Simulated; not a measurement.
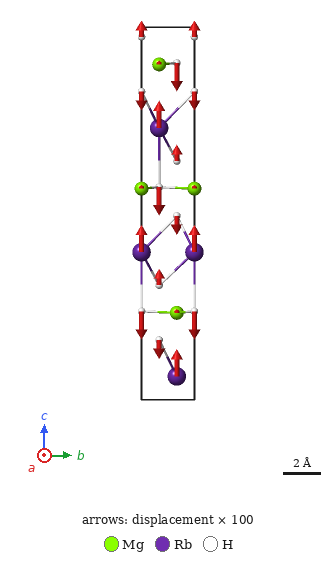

A relaxation of solid RbMgH$_{3}$ (built on the BiSbTe3-160 type type). The starting structure is drawn; red arrows show the displacements (the part carried along by the change of the cell is left out), magnified 100 times.

A ball-and-stick model of the conventional cell (3 times the calculation's cell), seen along the a axis. Lengths and directions refer to the drawn axes.

Method: DFT, r2SCAN+rVV10, plane waves, PAW. Settings: plane-wave cutoff 500 eV; k-point mesh 8 × 8 × 8; occupations fermi dirac; smearing width 0.03 eV; no spin polarisation; cell and atoms relaxed; force threshold 0.01 eV/Å; at most 120 steps.

Q: Describe the change and its energy.

A: The largest move relative to the cell is that of an H atom, 0.016 Å along −c. By element the largest moves are H 0.016 Å, Rb 0.015 Å, Mg 0.002 Å. The volume changes by +0.6 %, with a = b 3.390 → 3.378 Å (−0.4 %), c 20.676 → 20.951 Å (+1.3 %). Among the contacts that change: H–Rb 3.279 → 3.354 Å, Mg–Rb 3.529 → 3.563 Å, H–Rb 2.679 → 2.695 Å, Rb–Rb 3.390 → 3.378 Å. The space group stays R3m (No. 160). The energy falls by 0.6 meV per atom in 2 accepted moves (4 points after the start). The largest force component goes from 0.025 to 0.0069 eV/Å. Pressure: 0.12 GPa at the start and 0.00 GPa at the end. The line search rejected the trial step at point 2 of the run, counted from 0. The SCF was repeated once at an unchanged geometry on a basis and grid sized afresh for the cell, which shifted the energy by less than 0.05 meV per atom at most. Cost: 2.1 min on 2 threads of AMD EPYC (Zen 3) (shared host), peak memory 0.69 GiB.
